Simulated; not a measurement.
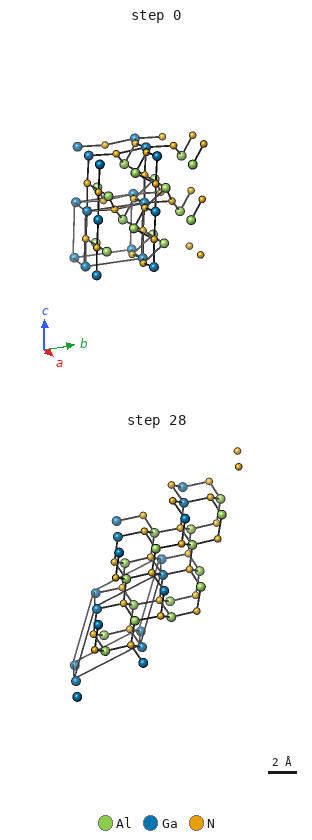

The structure of crystalline Al$_{2}$GaN$_{3}$ (built on the Li2GaCu3-166 type type) before (top) and after (bottom) a relaxation, at one scale.

Style: ball-and-stick. Shown: the cell of the calculation, repeated 2 × 2 × 2 with one cell outlined, slightly off an axis.

Case: shaken.

Computed with an electronic-structure code, DFT, PBEsol, plane waves, PAW.

Input file:
```yaml
crystal:
  lattice:
    - [2.6816579736, 1.4922909743, 2.6008869788]
    - [-2.7959160269, 1.5391399966, 2.6909688502]
    - [-0.0165565833, -3.1639980045, 2.724986175]
  atoms:
    - { symbol: Al, position: [0.697819732, 0.7128401033, 0.6949952366] }
    - { symbol: Al, position: [0.3345682117, 0.3246400672, 0.2762477348] }
    - { symbol: Ga, position: [-0.0074152081, 0.025995012, -0.0018364181] }
    - { symbol: "N", position: [0.0247014106, 0.5010283783, -0.0371575315] }
    - { symbol: "N", position: [0.5267357519, -0.0703517897, 0.0075048092] }
    - { symbol: "N", position: [-0.0104557736, 0.0163968183, 0.4982265292] }
kpoints:
  mp_grid: { grid: [4, 4, 4] }
hamiltonian:
  xc: pbesol
scf:
  occupations: { method: fermi_dirac, width: 0.05 }
relax:
  f_tol: 0.01
  cell: {}
  max_steps: 120
output:
  write_density: true
  write_potential: true
  elf: true
  volumetric_format: npy
```

Command:
```bash
dft run input.yaml --threads 2 --pin off --max-ram 2211MiB --backend cpu --events-out ev --progress --plain --runs-dir out
```

Question: Summarise the run.

Answer: The largest moves relative to the cell, 0.95 Å, are those of N4 and N6. N6 goes roughly along [−1 1 0]. By element the largest moves are N 0.95 Å, Al 0.42 Å, Ga 0.24 Å. The volume changes by −5.6 %, with a 4.023 → 3.130 Å (−22.2 %), b 4.175 → 5.411 Å (+29.6 %), c 4.176 → 5.411 Å (+29.6 %), α 81.7° → 48.1°, β 82.1° → 106.8°, γ 83.9° → 106.8°. Some distances before and after: Al1–N5 1.719 → 3.673 Å, Ga3–N6 2.081 → 3.626 Å, Al2–N5 2.144 → 3.673 Å, Ga3–N4 2.206 → 3.626 Å. New near contacts form: Al1–N4 (2.96 → 1.90 Å), Al1–N5 (another periodic image) (3.03 → 1.89 Å), Al2–N5 (another periodic image) (2.76 → 1.89 Å), Al2–N6 (3.01 → 1.90 Å). Near contacts open: Al1–N5 (1.72 → 3.67 Å), Al2–N5 (2.14 → 3.67 Å), Ga3–N4 (2.21 → 3.63 Å), Ga3–N6 (2.08 → 3.63 Å). Bond angles that change, for instance: Al1–N6–Al2 176.1° → 110.4°, Al1–N4–Al2 172.5° → 110.4°, N5–Ga3–N5 157.6° → 107.1°. The space group (tolerance 0.01 Å) goes from P1 (No. 1) to Imm2 (No. 44). After 24 accepted moves (28 points after the start) the energy has fallen by 1351 meV per atom. The largest force component goes from 3.7 to 0.0006 eV/Å. The pressure goes from 0.05 to 0.01 GPa. The SCF was repeated 4 times at an unchanged geometry on a basis and grid sized afresh for the cell, which shifted the energy by 112 meV per atom at most.

Timing: the PBEsol relaxation behind this (6 atoms in its input) took 1.9 min of wall time on 2 threads of Arm Neoverse V1, with a peak memory of 0.41 GiB. The host was shared with other jobs. The program was a development build.
